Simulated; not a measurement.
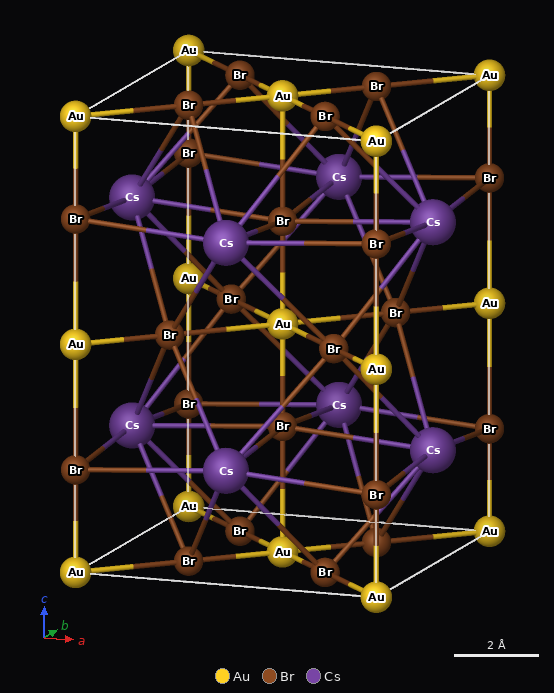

The figure gives a ball-and-stick picture of the atoms, viewed slightly off an axis. Lines trace the edges of the conventional unit cell. Cell: a = 7.68 Å, b = 7.68 Å, c = 11.16 Å, α = 90.00°, β = 90.00°, γ = 90.00°.

Shown is a generated cell, made by putting these elements into a known structure type (the compound may or may not exist in this form), as it stood before any relaxation. It was run through an electronic-structure code as a DFT input.

Q: What is this?

A: Chemical formula CsAuBr₃. It takes space group I4/mmm (No. 139) on a body-centred tetragonal lattice. In the cell are 4 Cs, 4 Au, 12 Br, which makes 4 formula units. Au is linked to six Br in a distorted octahedral arrangement at about 2.5 to 3.1 Å. Br is surrounded by four Cs and two Au in a distorted octahedral arrangement (about 3.8 to 3.9 Å to Cs, 2.5 to 3.1 Å to Au). The neighbours of Cs are twelve Br at about 3.8 to 3.9 Å. The bonds build a three-dimensional framework.

Calculation details: unnamed code, DFT, PAW plane waves, PBE0; plane-wave cutoff 420 eV, k-points about 0.56 Å⁻¹ apart, Methfessel-Paxton smearing of 0.032 eV, no spin polarisation.

Q: Classify it as metallic or gapped, with the value.

A: A semiconductor at this level, with a gap of 1.78 eV on the k-mesh.

Q: What charge does Bader's analysis assign to each element?

A: Cs +0.87 e; Au +0.26 to +0.49 e; Br -0.50 to -0.37 e.

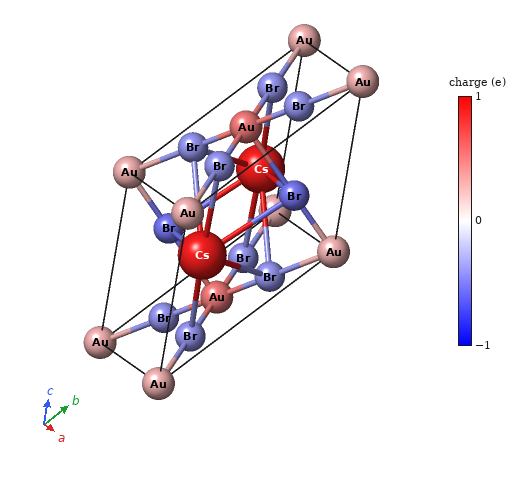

The atoms coloured by those charges. The run's cell of 10 atoms is drawn, so axes and origin can differ from the first picture.

Q: Is this the optimised geometry for these settings?

A: No. The largest force is 0.73 eV/Å, on Br. The pressure is 1.3 GPa, so the cell would expand.

Cost: the run behind this (10 atoms in its input) needed 81 s of wall time on 2 threads (processor not recorded). The program was a development build.
